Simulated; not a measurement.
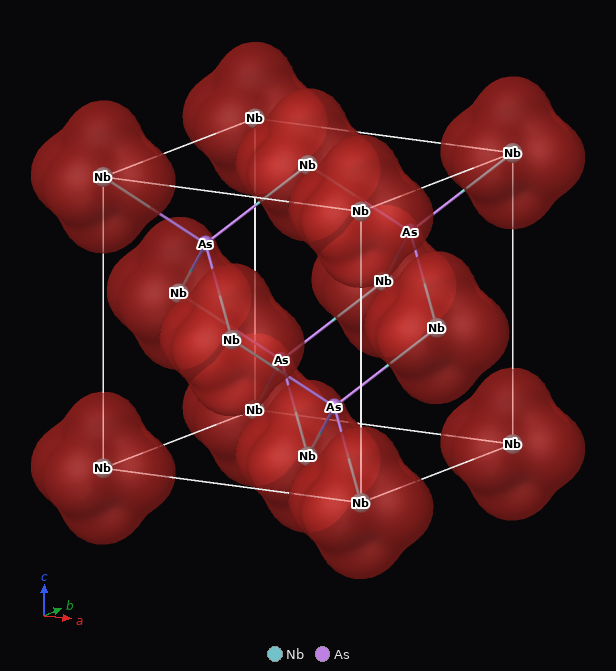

Figure 1: NbAs. Isosurfaces of the magnetisation density (up minus down) at +0.04 (red) and −0.04 e/Å³ (blue), seen at an oblique angle. Sticks mark near contacts.

Space group F-43m; started from the zinc blende prototype, which need not be the ambient phase; computed pressure about 4 GPa in this cell; spin-polarised.

Theory: DFT HSE06, scalar-relativistic, plane waves, PAW.

Core electrons are frozen (PAW), and the valence fields are smoothed inside the atomic spheres.

```cif
data_structure
_symmetry_space_group_name_H-M 'P 1'
_symmetry_Int_Tables_number 1
_cell_length_a 5.7447
_cell_length_b 5.7447
_cell_length_c 5.7447
_cell_angle_alpha 90.000
_cell_angle_beta 90.000
_cell_angle_gamma 90.000
_cell_volume 189.59
loop_
_atom_site_label
_atom_site_type_symbol
_atom_site_fract_x
_atom_site_fract_y
_atom_site_fract_z
_atom_site_occupancy
Nb1 Nb 0.50000 0.50000 0.00000 1
Nb2 Nb 0.00000 0.50000 0.50000 1
Nb3 Nb 0.00000 0.00000 0.00000 1
Nb4 Nb 0.50000 0.00000 0.50000 1
As1 As 0.25000 0.75000 0.25000 1
As2 As 0.75000 0.75000 0.75000 1
As3 As 0.75000 0.25000 0.25000 1
As4 As 0.25000 0.25000 0.75000 1
```

**Describe the spin distribution.**

The largest spin moments sit on Nb: +0.8 μB (×4) in one cell of 8 atoms, with smaller moments on other sites: As (up to −0.06 μB): parallel main moments, as the calculation's own cell holds one site of this kind. The cell of the calculation (2 atoms) carries 1.3 μB of net spin moment. Only one sign reaches the isovalue.

Run time: the HSE06 single point behind this (2 atoms in its input) took 3.4 min of wall time on one thread of Intel Xeon at 2.7 GHz, with a peak memory of 1.5 GiB. Launch command: `dft run input.yaml --threads 1 --pin off --max-ram 2560MiB --backend cpu --events-out ev --progress --plain --runs-dir out`. The host was shared, and the program was a development build.
